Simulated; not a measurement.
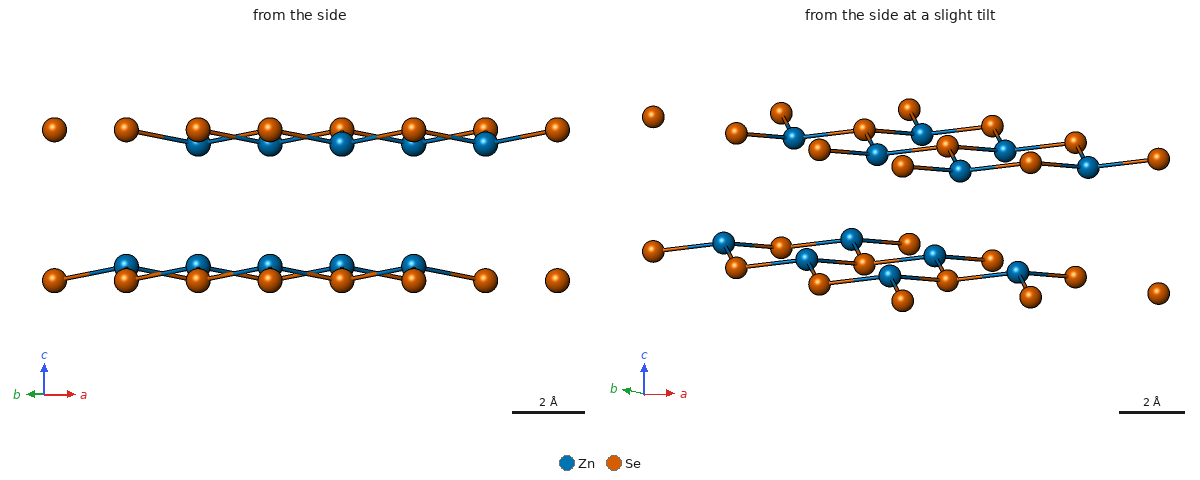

A ball-and-stick picture of a periodic slab, seen from the side and from the side at a slight tilt. The surface normal points up in side views; the vacuum is left out. 2×3 cells are drawn in the plane, with atoms at the edges repeated.

The cell holds 2 Zn, 2 Se.

### Read the thickness off the scale bar.

About 4.2 Å from the lowest to the highest atom.

### What is bonded to what?

Each Zn has three Se at about 2.4 Å. The neighbours of Se are three Zn at about 2.4 Å. The contacts within bonding distance build ZnSe layers parallel to the surface.

The cell started as a structure type filled with these elements by a generator (whether the compound takes this form wasn't checked). Atoms and cell were optimised with DFT PBE+D3(BJ), scalar-relativistic, plane waves, PAW.

Cost: the PBE+D3(BJ) cell relaxation behind this (4 atoms in its input) took 2.6 min (wall time) on one thread of Intel Xeon at 2.5 GHz (Skylake/Cascade Lake), with a peak memory of 0.72 GiB. The host was shared, so the time is rough. The program was a development build.
